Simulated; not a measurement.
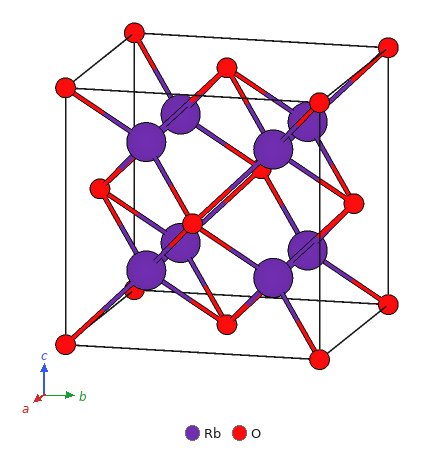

The crystal in a ball-and-stick representation, seen slightly off an axis. The edges of the conventional unit cell are marked. Cell: a = 6.73 Å, b = 6.73 Å, c = 6.73 Å, α = 90.00°, β = 90.00°, γ = 90.00°.

The structure is a generated cell, made by putting these elements into a known structure type (the compound may or may not exist in this form); no relaxation was done. It went into a calculation with the program.

Notes on the structure:

Answer. The formula is Rb₂O. Space group Fm-3m (No. 225), lattice face-centred cubic. Its structure type: antifluorite. In the cell are 8 Rb, 4 O, which makes 4 formula units. Rb sits among four O in a tetrahedral arrangement at about 2.9 Å. The O atoms are each bonded to eight Rb in a cubic arrangement at about 2.9 Å. The bonds build a three-dimensional framework.

Setup: unnamed code, DFT, PAW plane waves, PBE; wavefunction cutoff 420 eV, k-points about 0.23 Å⁻¹ apart, cold smearing of 0.069 eV, no spin polarisation.

Is the electronic structure metallic or gapped?

Answer. A semiconductor at this level, with a gap of 1.54 eV on the k-mesh.

List the Bader charges.

Answer. Rb +0.73 e; O -1.46 e.

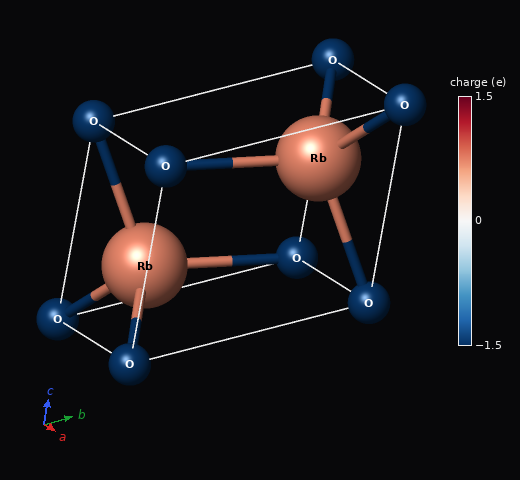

The atoms coloured by those charges. The run's cell of 3 atoms is drawn, so axes and origin can differ from the first picture.

Are forces and stress small enough to call this relaxed?

Answer. No. All forces vanish to within 0.01 eV/Å. The pressure is 1.6 GPa, so the cell would expand.

The run behind this (3 atoms in its input) took 13 s (wall time) on one thread (processor not recorded). The program was a development build.
